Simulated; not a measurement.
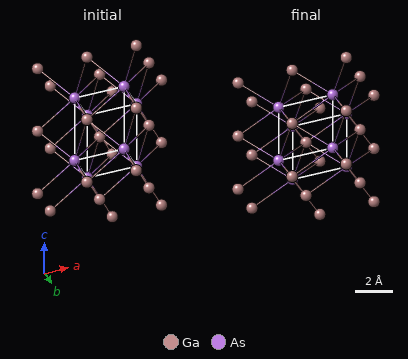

The structure of a crystal of GaAs (a generated structure, set up in P-6m2) before (left) and after (right) a relaxation, at one scale.

The picture is a ball-and-stick view of the cell of the calculation, seen from a free direction.

The run lets cell and atoms move.

Level of theory: Kohn-Sham DFT of a periodic cell, HSE03, built-in PAW.

Input
```yaml
crystal:
  lattice:
    - [3.60640121, 0.0, 0.0]
    - [-1.8032006, 3.12323506, 0.0]
    - [0.0, 0.0, 3.57319416]
  atoms:
    - { symbol: Ga, position: [0.33333333, 0.66666667, 0.5] }
    - { symbol: As, position: [0.0, 0.0, 0.0] }
hamiltonian:
  xc: { exchange: pbe, correlation: pbe, exx: { coeff: 0.25, omega: 0.3 } }
  pseudopotentials: { kind: paw }
kpoints:
  mp_grid: { grid: [5, 5, 4] }
scf:
  occupations: { method: fermi_dirac, width: 0.05 }
output:
  forces: true
  stress: true
  eigenvalues: true
relax:
  f_tol: 0.01
  max_steps: 40
  cell: { stress_tol: 0.05 }
```

> Summarise the run.

No atom moves by more than 0.005 Å relative to the cell. The drawn cell changes as follows: a = b 3.606 → 3.954 Å (+9.6 %), c 3.573 → 3.040 Å (−14.9 %); the volume changes by +2.2 %. Near-neighbour distances that change, for instance: As–As 3.573 → 3.040 Å. Among the angles between lasting bonds that change: Ga–As–Ga 81.3° → 67.3°, As–Ga–As 81.3° → 67.3°, Ga–As–Ga 82.2° → 92.2°. The space group stays P-6m2 (No. 187). The energy falls by 175 meV per atom in 7 accepted moves (9 points after the start). All forces vanish by symmetry, so only the cell relaxes. Pressure: −2.12 GPa at the start and 0.00 GPa at the end. The SCF was repeated twice at an unchanged geometry on a basis and grid sized afresh for the cell, which shifted the energy by 0.6 meV per atom at most.

Limits of the set-up: the k-point mesh may be coarse for a cell with partly filled bands.

Timing: a run of the HSE03 cell relaxation behind this (2 atoms in its input) needed 2.4 min on 2 threads of Arm Neoverse V1, with a peak memory of 0.97 GiB. Launch command: `dft run input.yaml --threads 2 --pin off --max-ram 5632MiB --backend cpu --events-out ev --progress --plain --runs-dir out`. The host was shared with other jobs. The program was a development build.
